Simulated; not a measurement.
System: LiF.

Input file:

```
crystal:
  lattice:
    - [0.0577522106, 1.9905834401, 1.9905834401]
    - [1.9905834401, 0.0577522106, 1.9905834401]
    - [1.9905834401, 1.9905834401, 0.0577522106]
  atoms:
    - { symbol: Li, position: [0.0, 0.0, 0.0] }
    - { symbol: F, position: [0.5, 0.5, 0.5] }
kpoints:
  mp_grid: { grid: [8, 8, 8] }
  band_path:
    path:
      - [0.0, 0.0, 0.0]
      - [0.5, 0.0, 0.5]
      - [0.625, 0.25, 0.625]
      - [0.375, 0.375, 0.75]
      - [0.5, 0.5, 0.5]
      - [0.5, 0.25, 0.75]
      - [0.036458, 0.036458, 0.067708]
    npoints: 1
hamiltonian:
  xc: hse06
scf:
  occupations: { method: fixed }
  n_extra_bands: 4
output:
  forces: true
  stress: true
  eigenvalues: true
  write_density: true
  write_potential: true
  elf: true
  volumetric_format: npy
```

Command:

```sh
dft run input.yaml --threads 4 --pin off --max-ram 3686MiB --backend cpu --events-out ev --progress --plain --runs-dir out
```

Below, planes, directions and counts refer to the conventional cell (a = 2.73 Å, b = 2.73 Å, c = 7.00 Å, α = 90.00°, β = 90.00°, γ = 120.00°).

Space group R-3m; started from the rocksalt prototype, which need not be the ambient phase; changed on purpose from its base cell (epitaxial 111 strain -3.1%); computed pressure about 6 GPa in this cell.

Method: DFT, HSE06, plane waves, PAW.

Question: What can the converged valence pseudo-density and electron localisation function tell about the bonding?

Answer: Li–F (1.96 Å): ρ is about 0.3 e/Å³ halfway; the ELF peaks at about 0.80 in the valence shell of F, 0.6 Å from its nucleus, and falls to about 0 next to Li; an ionic contact with no shared pair.

Question: Does the calculation give a band gap?

Answer: It is gapped, with a Kohn–Sham gap of 12.1 eV on the k-point mesh (the band edges may lie off the mesh, which would make the gap smaller).

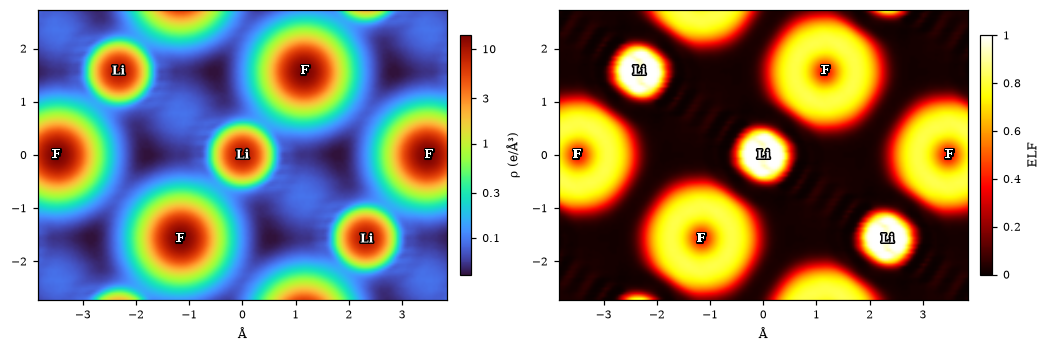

Computed valence pseudo-density and electron localisation function on the (110) plane of the conventional cell, in this order. 

In a PAW calculation such maps are meaningful between the atoms, not at the nuclei.

The HSE06 single point behind this (2 atoms in its input) took 14 s (wall time) on 4 threads of Arm Neoverse V1. The host was shared, so the time is rough. The program was a development build.
